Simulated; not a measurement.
Mo (Fd-3m, No. 227): the end point of a relaxation with DFT, PBEsol, plane waves (420 eV) with PAW, scalar-relativistic; the starting structure was generated, so it need not be a known form of this composition.

```
Mo
1.0
     5.61268    0.00000    0.00000
     0.00000    5.61268    0.00000
     0.00000    0.00000    5.61268
Mo
8
Direct
  0.75000 0.75000 0.75000
  0.00000 0.50000 0.00000
  0.75000 0.25000 0.25000
  0.00000 0.00000 0.50000
  0.25000 0.75000 0.25000
  0.50000 0.50000 0.50000
  0.25000 0.25000 0.75000
  0.50000 0.00000 0.00000
```

Question: What will a HAADF-like image along [211] show? Simulated incoherent Z contrast: every atom adds Z^1.7 spread by a probe of 0.50 Å full width; channelling and multiple scattering are left out. The probe carries 25 % of its weight in a tail 2.5 times as wide. The display is stretched by a gamma of 0.65; percentages refer to the linear signal.

Answer: The columns repeat on a rectangular net of 1.98 × 3.24 Å (plane group p2mm). All columns are alike (Mo). The shortest distance between visible columns is 0.81 Å in projection. Along the beam the structure repeats every 6.87 Å (by the cell; the image doesn't show it).

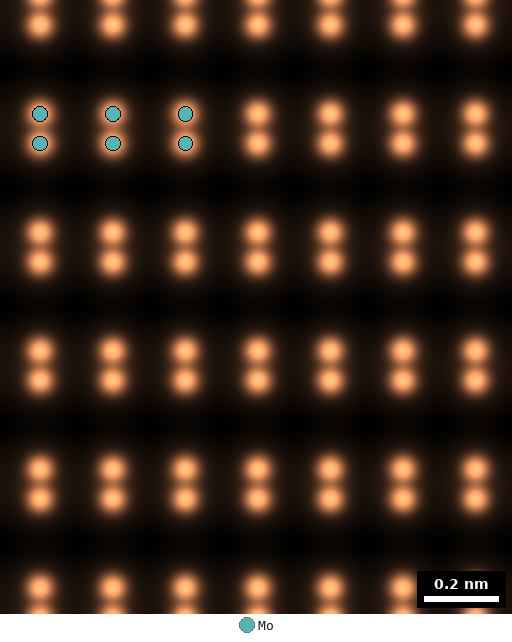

The simulated image, with the columns of the model marked in one corner.

Run time: the PBEsol relaxation behind this (2 atoms in its input) needed 2.3 s of wall time on 2 threads of Intel Xeon 6975P-C (Granite Rapids). The host was shared with other jobs. The program was a development build.
